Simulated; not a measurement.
The calculation's input:

```
crystal:
  lattice:
    - [4.6108310358, 0.0, 0.0]
    - [0.0, 4.6108310358, 0.0]
    - [0.0, 0.0, 4.6108310358]
  atoms:
    - { symbol: Ca, position: [0.0, 0.0, 0.0] }
    - { symbol: Hg, position: [0.0, 0.5, 0.5] }
    - { symbol: Hg, position: [0.5, 0.0, 0.5] }
    - { symbol: Hg, position: [0.5, 0.5, 0.0] }
basis:
  ecutwfc: 420
kpoints:
  mp_grid: { grid: [10, 10, 10] }
hamiltonian:
  xc: pbe
scf:
  occupations: { method: gaussian, width: 0.1 }
output:
  forces: true
  stress: true
  eigenvalues: true
  write_density: true
  write_potential: true
  elf: true
  volumetric_format: npy
relax:
  adjacent_minimum: "off"
  f_tol: 0.01
  max_steps: 80
  cell: { stress_tol: 0.05 }
```

Launched as:

```sh
dft run input.yaml --threads 1 --pin off --max-ram 2560MiB --backend cpu --events-out ev --progress --plain --runs-dir out
```

Below, planes, directions and counts refer to the conventional cell (a = 4.71 Å, b = 4.71 Å, c = 4.71 Å, α = 90.00°, β = 90.00°, γ = 90.00°).

The fields are those of the run's last geometry, not of the input's.

Space group Pm-3m; started from the Cu3Au (L1_2)_221 prototype, which need not be the ambient phase.

The calculation used DFT PBE, scalar-relativistic, plane waves, PAW.

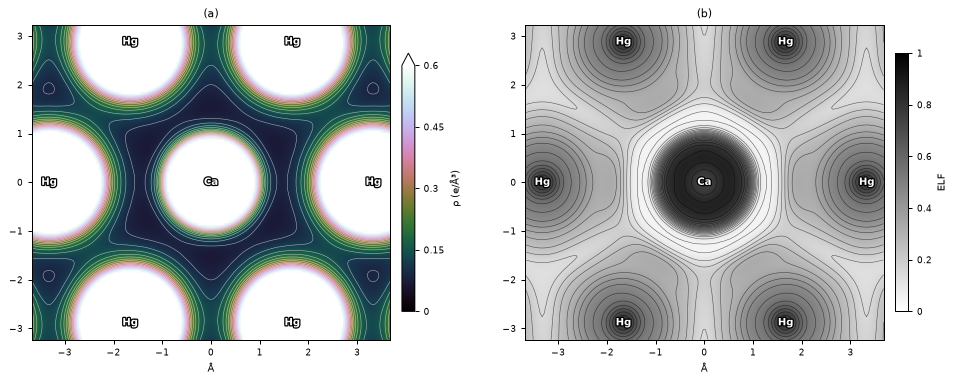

CaHg₃. (a) valence electron density; (b) electron localisation function on the (111) plane of the conventional cell.

What does the map show?

Answer. The section cuts through Ca and Hg sites. Ca–Hg (3.33 Å): the density is about 0.1 e/Å³ at the midpoint, with its minimum of 0.08 e/Å³ about 1.5 Å from Ca; the ELF is about 0.20 at the midpoint (no shared electron pair shows on this line). Between the atoms the lowest density in this plane is 0.07 e/Å³. The features right at Ca and Hg lie inside the PAW spheres, where the map follows smoothed inner orbitals and isn't to be read closely.

The PBE cell relaxation behind this (4 atoms in its input) took 69 s (wall time) on one thread of Arm Neoverse N1, with a peak memory of 0.46 GiB. The host was shared with other jobs. The program was a development build.
